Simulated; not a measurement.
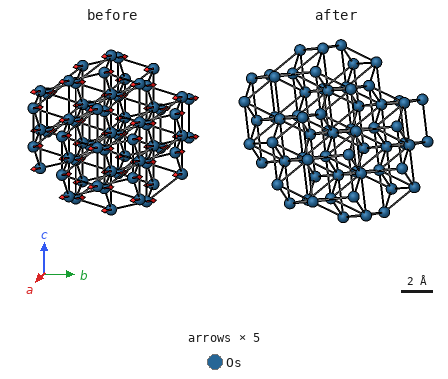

The structure of solid Os (a generated structure, set up in I4_1/amd) before (left) and after (right) a relaxation, at one scale. The red arrows give the displacements (the part carried along by the change of the cell is left out), magnified 5 times.

The picture is a ball-and-stick view of the atoms within 5.8 Å of the atom that moves most (axes of the conventional cell (2 times the calculation's cell)), seen slightly off an axis. Lengths and directions refer to the drawn axes.

Phase: beta-Sn type.

The calculation used an electronic-structure code, DFT, RPBE, plane waves (420 eV) with PAW, scalar-relativistic. (plane-wave cutoff 420 eV; k-point mesh 14 × 14 × 9; occupations fermi dirac; smearing width 0.1 eV; no spin polarisation; cell and atoms relaxed; force threshold 0.01 eV/Å; at most 60 steps)

### Describe what moved and what it gained.

After 19 accepted moves (21 points after the start) the energy has fallen by 977 meV per atom. The largest force component goes from 0.0094 to 0.00029 eV/Å. The pressure goes from 38.07 to −0.02 GPa. At 2 points the geometry stayed and the basis and grid were re-selected for the new cell (energy shift of 46.9 meV per atom at most each time). The largest moves relative to the cell, 0.17 Å, are those of Os atoms. Cell: a = b 4.757 → 5.088 Å (+7.0 %), c 2.597 → 2.799 Å (+7.8 %), α 90.0° → 106.0°, β 90.0° → 106.0°, γ 90.0° → 105.1°. Volume +6.1 %. Some distances before and after: Os–Os 3.605 → 2.758 Å, Os–Os 3.074 → 2.591 Å, Os–Os 2.465 → 2.725 Å, Os–Os 2.597 → 2.799 Å. New bonds form: Os–Os (3.61 → 2.76 Å). The space group (tolerance 0.01 Å) goes from I4_1/amd (No. 141) to Cmcm (No. 63). The run took about 2.2 core-minutes on a shared host.
